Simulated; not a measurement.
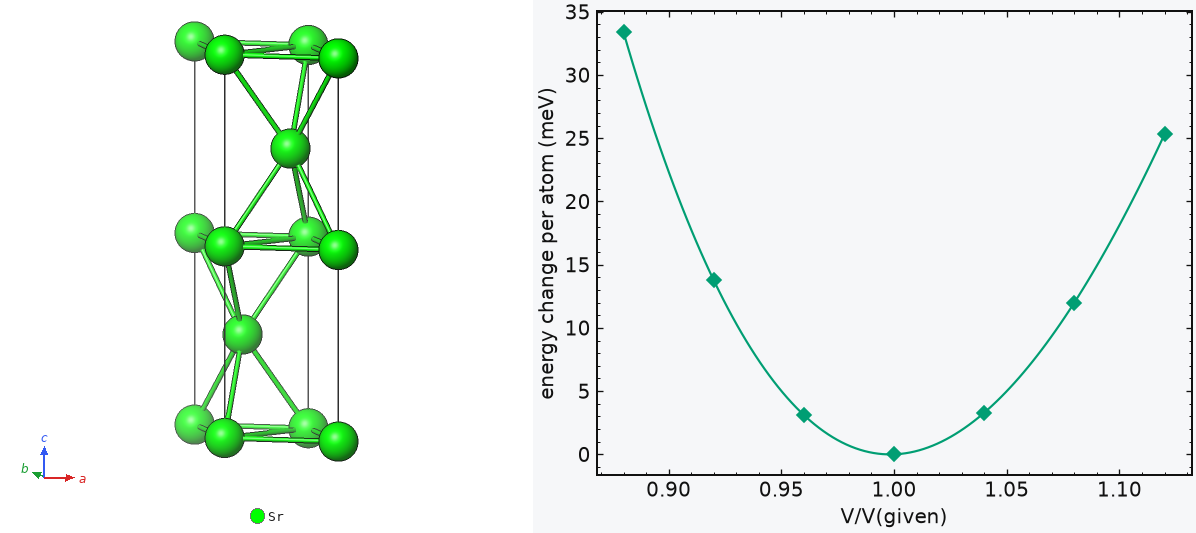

The plot gives the computed energy change per atom against V/V(given) for Sr, space group P6_3/mmc (No. 194). The conventional cell is drawn beside the plot.

Structure:
```
CELL_PARAMETERS angstrom
4.26966 0.00000 0.00000
-2.13483 3.69763 0.00000
0.00000 0.00000 13.97306
ATOMIC_POSITIONS crystal
Sr 0.00000 0.00000 0.00000
Sr 0.00000 0.00000 0.50000
Sr 0.33333 0.66667 0.25000
Sr 0.66667 0.33333 0.75000
```

Method: plane-wave DFT, scalar-relativistic PAW made under PBE with cores redone for the functional, no dispersion; the given relaxed cell is scaled uniformly, energy at zero smearing counts from the unscaled cell, pressure at the given Fermi-Dirac smearing is positive in compression. Level: PBE, no spin polarisation.

- wave cutoff: 420 eV
- smearing width: 0.1 eV
- k mesh: 11×11×3

V(given) is 55.15 Å³/atom.

From this curve and the settings, what does the calculation give for the pressure at the same points?

The pressure falls from 1.83 GPa at V/V(given) 0.88 to −1.10 GPa at 1.12, and changes sign near 1.00.

```tsv
V/V(given)	pressure (GPa)
0.88	1.83
0.92	1.12
0.96	0.52
1.00	0.01
1.04	-0.43
1.08	-0.79
1.12	-1.10
```

Run times: 7 timed runs behind this (PBE equation of state; inputs of 4 atoms) needed 12 to 18 s of wall time each (median 14 s), on one thread (processor not recorded). The program was a development build.
